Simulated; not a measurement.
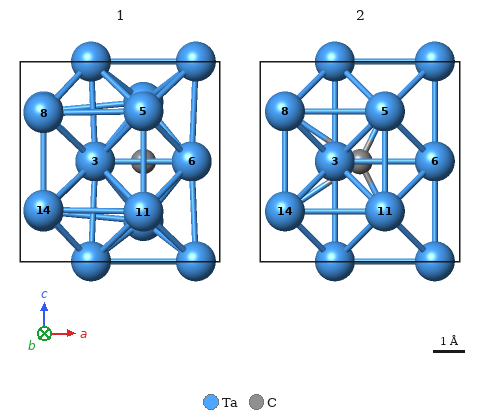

Two geometries of a defect cell of composition Ta$_{16}$C, drawn at one scale. One is the start of a relaxation, the other its converged end. A ball-and-stick model of the cell of the calculation (origin shifted), seen along the b axis.

The calculation used DFT PBE, scalar-relativistic, plane waves, PAW. Settings: plane-wave cutoff 420 eV; k-point mesh 3 × 3 × 3; occupations fermi dirac; smearing width 0.15 eV; no spin polarisation; atoms relaxed in a fixed cell; force threshold 0.03 eV/Å; at most 60 steps.

> Which one is relaxed?

Structure 1 is the relaxed one. It is an interstitial C in bcc Ta. The run was meant to prepare an end point of a later path (interstitial hop) calculation, from a guessed geometry; whether the relaxed structure still is that end point isn't judged here. Over 8 accepted moves (9 points after the start) the energy falls by 3.349 eV per cell of the calculation. The largest force component goes from 6.8 to 0.0081 eV/Å. 1 step only repeated the SCF at the same geometry. The C atom moves most: 0.78 Å along +a. Largest moves by element: C 0.78 Å, Ta 0.32 Å. The cell stays as it was. Among the contacts that change: C–Ta 3.002 → 2.259 Å, C–Ta 2.981 → 3.703 Å, C–Ta 2.961 → 2.259 Å, Ta–Ta 3.310 → 3.949 Å. Among the angles between lasting bonds that change: Ta–C–Ta 127.0° → 180.0°, Ta–C–Ta 126.7° → 90.0°, Ta–C–Ta 149.3° → 180.0°. The run took 90 s on 4 threads of AMD EPYC 9R14 (Zen 4), on a shared host, peak memory 1.4 GiB.

Limits of the set-up: the periodic images lie only 6.6 Å apart, so the values are limited by the cell's size.
